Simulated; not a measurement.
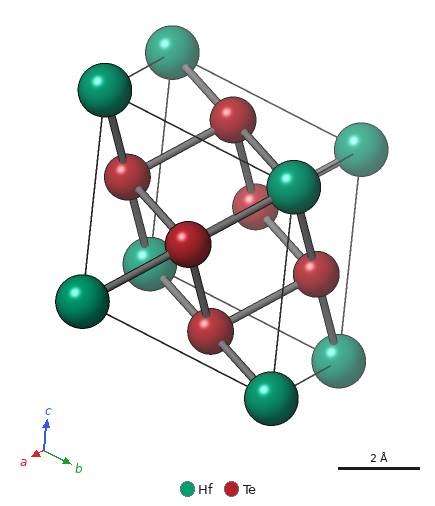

We look at a ball-and-stick model of the crystal slightly off an axis. Lines trace the edges of the simulation cell.

```yaml
crystal:
  lattice:
    - [-3.06403, 3.06403, 3.06403]
    - [3.06403, -3.06403, 3.06403]
    - [3.06403, 3.06403, -3.06403]
  atoms:
    - { symbol: Hf, position: [0.00000, 0.00000, 0.00000] }
    - { symbol: Te, position: [0.00000, 0.50000, 0.50000] }
    - { symbol: Te, position: [0.50000, 0.00000, 0.50000] }
    - { symbol: Te, position: [0.50000, 0.50000, 0.00000] }
```

Level of theory and settings: unnamed code, DFT PBE, scalar-relativistic, plane waves, PAW, E_cut = 420 eV, a 12×12×12 sampling of the Brillouin zone, Gaussian smearing of 0.1 eV, no spin polarisation.

> List the Bader charges.

Hf +1.42 e; Te -0.47 e.

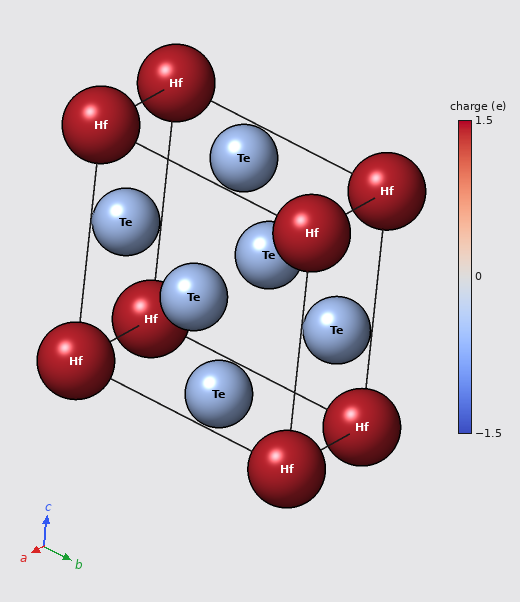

The atoms coloured by those charges.

It goes back to a random cell made by a generator, so it need not be a real form of the compound. Earlier steps of the study, as a rule a relaxation of our own, may have changed the cell and positions, so they can lie some per cent off the listed ones. A calculation with the program used it as input.

A run of the PBE single point behind this (4 atoms in its input) took 75 s (wall time) on one thread of Arm Neoverse V1, with a peak memory of 0.67 GiB. Launch command: `dft run input.yaml --threads 1 --pin off --max-ram 2560MiB --backend cpu --events-out ev --progress --plain --runs-dir out`. The host was shared with other jobs. The program was a development build.
